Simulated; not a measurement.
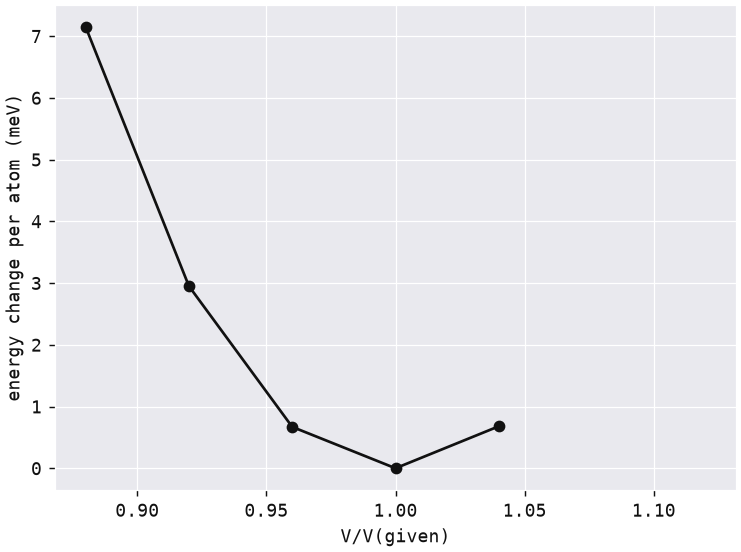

The figure shows the energy change per atom against V/V(given) for K, space group Fd-3m (No. 227).

The given structure:
```
K
1.0
     0.00000    4.81781    4.81781
     4.81781    0.00000    4.81781
     4.81781    4.81781    0.00000
K
2
Direct
  0.12500 0.12500 0.12500
  0.87500 0.87500 0.87500
```

Method: plane-wave DFT, scalar-relativistic PAW made under PBE with cores redone for the functional, no dispersion; the given relaxed cell is scaled uniformly, energy at zero smearing counts from the unscaled cell, pressure at the given Fermi-Dirac smearing is positive in compression. Level: PBE, no spin polarisation.

wave cutoff 420 eV; smearing width 0.1 eV; k mesh 9×9×9.

V(given) is 111.83 Å³/atom.

The points at V/V(given) 1.08 and 1.12 are left out of the plot. What values does the calculation give there?

```json
{"V/V(given)": "1.08", "energy change per atom (meV)": "2.50"}
{"V/V(given)": "1.12", "energy change per atom (meV)": "5.29"}
```

Run times: 7 timed runs behind this (PBE equation of state; inputs of 2 atoms) took 6 to 8.7 s of wall time each (median 7.2 s), on one thread (processor not recorded). The program was a development build.
